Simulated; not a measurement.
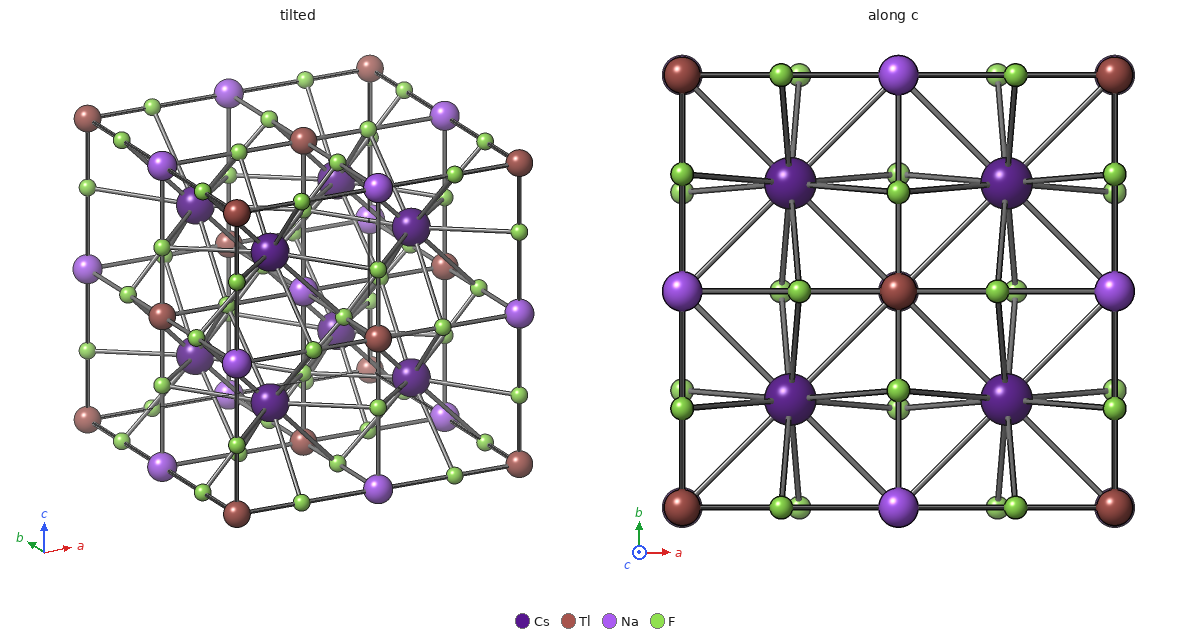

We look at a ball-and-stick model of the crystal slightly off an axis and along the c axis. The box is the conventional unit cell; atoms on or close to its faces, edges and corners are drawn wherever they repeat. Cell: a = 9.02 Å, b = 9.02 Å, c = 9.02 Å, α = 90.00°, β = 90.00°, γ = 90.00°.

This is a generated cell, made by putting these elements into a known structure type (the compound may or may not exist in this form), not relaxed. An electronic-structure calculation with the program was run on it.

> Notes on the structure:

Formula: Cs$_{2}$NaTlF$_{6}$. Symmetry: Fm-3m (No. 225), face-centred cubic lattice. Prototype: double perovskite (elpasolite, K₂NaAlF₆ type). The cell comprises 4 formula units: 8 Cs, 4 Na, 4 Tl, 24 F. The Cs atoms are each bonded to twelve F in a cuboctahedral arrangement at about 3.2 Å. Each Tl has six F in an octahedral arrangement at about 2.1 Å. Na bonds to six F in an octahedral arrangement at about 2.4 Å. F is coordinated by four Cs, one Tl and one Na in a distorted octahedral arrangement (about 3.2 Å to Cs, 2.1 Å to Tl, 2.4 Å to Na). With all bonds counted the structure is a three-dimensional framework. Leaving out the bonds to Cs and Na, what remains is separate TlF6 groups.

Setup: unnamed code, DFT, PAW plane waves, PBEsol; a 420 eV plane-wave basis, k-points about 0.24 Å⁻¹ apart, Fermi-Dirac smearing of 0.1 eV, no spin polarisation.

> Predict the gap.

An insulator at this level, with a gap of 4.25 eV on the k-mesh.

> What net charge does each kind of atom have (Bader)?

Cs +0.90 e; Na +0.91 e; Tl +1.86 e; F -0.76 e.

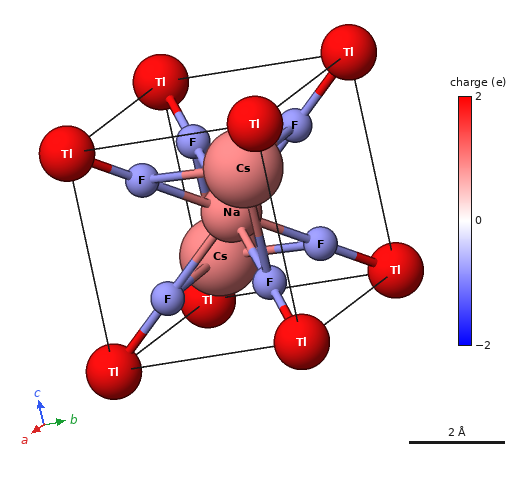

The atoms coloured by those charges. The run's cell of 10 atoms is drawn, so axes and origin can differ from the first picture.

> Is this the optimised geometry for these settings?

No. The largest force is 2.01 eV/Å, on F. The pressure is 5.2 GPa, so the cell would expand.

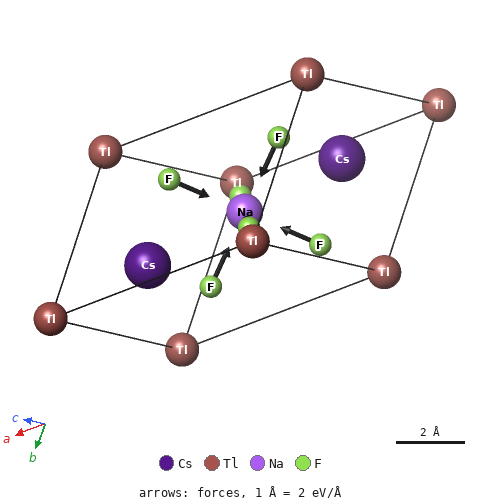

The forces as arrows. The run's cell of 10 atoms is drawn, so axes and origin can differ from the first picture.

The run behind this (10 atoms in its input) needed 86 s of wall time on one thread (processor not recorded). The program was a development build.
